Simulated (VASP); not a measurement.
```
S Zr
1.0
     3.67804    0.00000    0.00000
    -1.83902    3.18527    0.00000
     0.00000    0.00000   18.90000
S Zr
2 1
Cartesian
  0.0000 2.1235 8.0085
  1.8390 1.0617 10.8915
  0.0000 0.0000 9.4500
```

Method: VASP 6.6.1, Kohn-Sham DFT of a periodic cell, HSE06, VASP PAW PBE potentials, recommended.

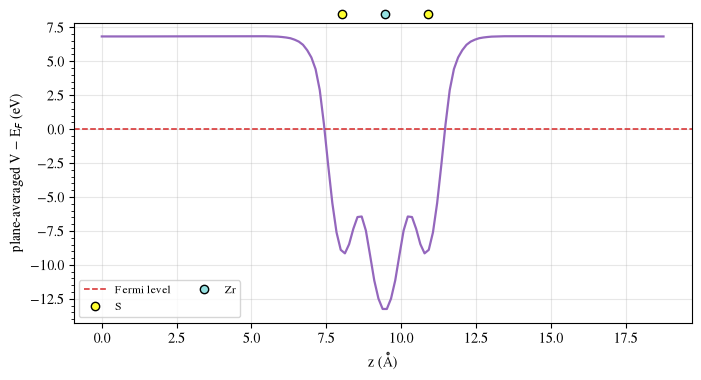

ZrS2. Plane average of the electrostatic potential (local pseudopotential plus Hartree) felt by an electron across the slab. Circles mark the heights of the atoms.

In a PAW calculation such maps are meaningful between the atoms, not at the nuclei.

> How far above the Fermi level of the calculation is the vacuum level?

6.8 eV. The slab has a gap, so the Fermi level lies inside it and this isn't a work function in the metallic sense.

> How thick is the slab, and how wide the vacuum?

The outermost nuclei are 2.9 Å apart, in 3 atomic planes; the empty part of the cell is 16.0 Å wide.

Time and hardware: the VASP run behind this took 5.6 min of wall time on 4 MPI ranks of Intel Xeon Platinum 8488C (Sapphire Rapids). The command was `mpirun -np 4 vasp_std > vasp.out`. The host was shared, so the time is rough.
